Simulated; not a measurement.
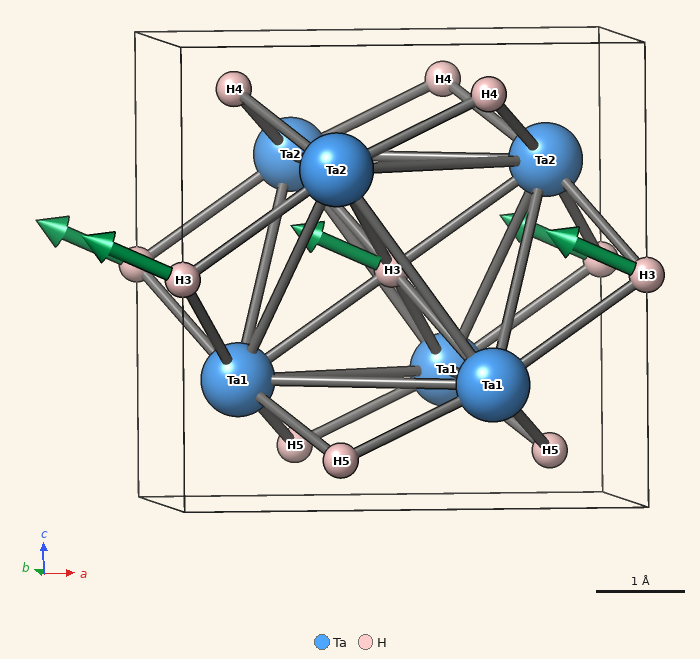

Lattice vibrations of a crystal of Ta₂H₃ (a generated structure), space group C2/m (No. 12), at the zone centre. The optical levels lie at 88, 92, 177, 529, 702, 808, 1151, 1172, 1196, 1202, 1206, 1319 cm⁻¹. One mode is drawn. The green arrows give the relative displacements of the atoms. The picture is a ball-and-stick view of the conventional cell (2 times the calculation's cell), seen from a free direction. Lengths and directions refer to the drawn axes.

Level of theory: DFT PBE, scalar-relativistic, plane waves, PAW. Set-up: plane-wave cutoff 420 eV; k-point mesh 16 × 16 × 8; occupations fermi dirac; smearing width 0.15 eV; no spin polarisation.

The frequencies depend somewhat on the k-mesh and the smearing.

> Which of these frequencies is the drawn mode's?

The level at 702 cm⁻¹. This is the B_u mode, optical level 5 of 12, counted from below, infrared-active by symmetry. The Ta atoms stay at rest; the H (4i) atoms hardly move; the H (2c) sublattice moves as a whole against them, along [2 0 −1]. In this calculation the crystal has no gap, so free carriers would screen its infrared response.

Timing: the PBE phonon run behind this took 6.3 min of wall time on one thread of Arm Neoverse V1, with a peak memory of 1.5 GiB. Command: `dft run input.yaml --threads 1 --pin off --max-ram 2560MiB --backend cpu --events-out ev --progress --plain --runs-dir out`. The host was shared, so the time is rough. The program was a development build.
